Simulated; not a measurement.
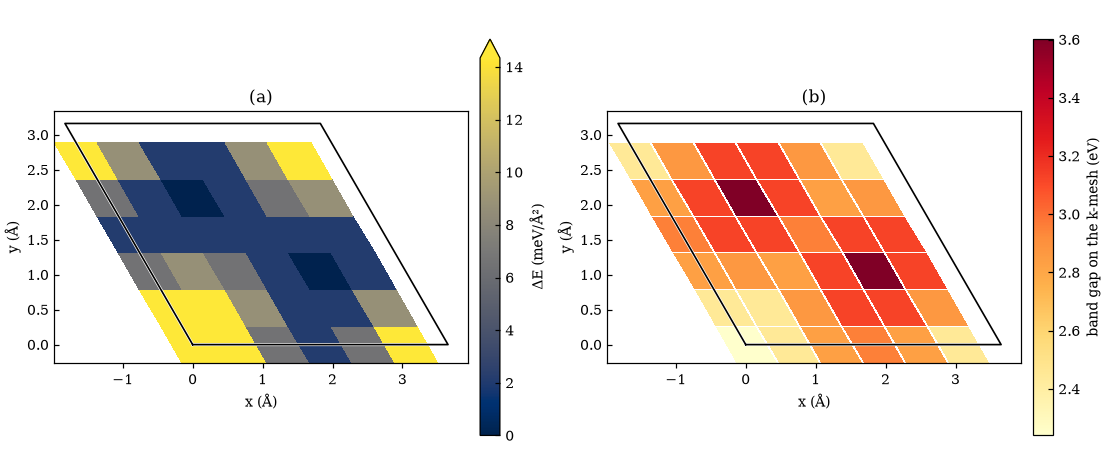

A bilayer of two BeSe sheets of the honeycomb type (4 atoms in the cell). The upper layer of a bilayer is slid over the lower one; relaxed at each slide: nothing; the origin of the map has Be3 above Be1; the distance between the facing planes is held at 3.46 Å. Places are given modulo a cell vector. The map is drawn in real space over the plane of the slide. Grid: 6 × 6 points; 7 points were computed and 29 follow by symmetry. Energies: meV/Å², counted from the lowest grid point. At a held distance the lowest stacking need not be the one that binds best once the distance relaxes. Level of theory: DFT PBE+D3(BJ), scalar-relativistic, plane waves, PAW. Settings: cutoff 420 eV, k-mesh 9×9×1, gaussian smearing 0.05 eV, no spin polarisation.

Panel (a) is the energy; panel (b) is the computed band gap on the k-mesh, in eV.

The picture shows one coloured cell a grid point, the outline of one cell of the plane, one colour for all values above the top of the scale.

### How does the band gap on the k-mesh vary over the map, and what is it at the lowest grid point?

It runs from 2.24 eV at (0/6, 0/6) of the cell vectors to 3.60 eV at (2/6, 4/6) of the cell vectors. At the lowest grid point, (2/6, 4/6) of the cell vectors, it is 3.60 eV.

| second ↓, first → | 0/6 | 1/6 | 2/6 | 3/6 | 4/6 | 5/6 |
| --- | --- | --- | --- | --- | --- | --- |
| 5/6 | 2.45 | 2.87 | 3.12 | 3.12 | 2.87 | 2.45 |
| 4/6 | 2.83 | 3.12 | 3.60 | 3.12 | 2.83 | 2.87 |
| 3/6 | 2.95 | 3.12 | 3.12 | 2.95 | 3.12 | 3.12 |
| 2/6 | 2.83 | 2.87 | 2.83 | 3.12 | 3.60 | 3.12 |
| 1/6 | 2.45 | 2.45 | 2.87 | 3.12 | 3.12 | 2.87 |
| 0/6 | 2.24 | 2.45 | 2.83 | 2.95 | 2.83 | 2.45 |

Run time: the run behind this (4 atoms in its input) took 44 s of wall time on one thread of Intel Xeon 6975P-C (Granite Rapids). The command was `dft run input.yaml --threads 1 --pin off --max-ram 3072MiB --backend cpu --events-out ev --progress --plain --runs-dir out`. The host was shared, so the time is rough. The program was a development build.
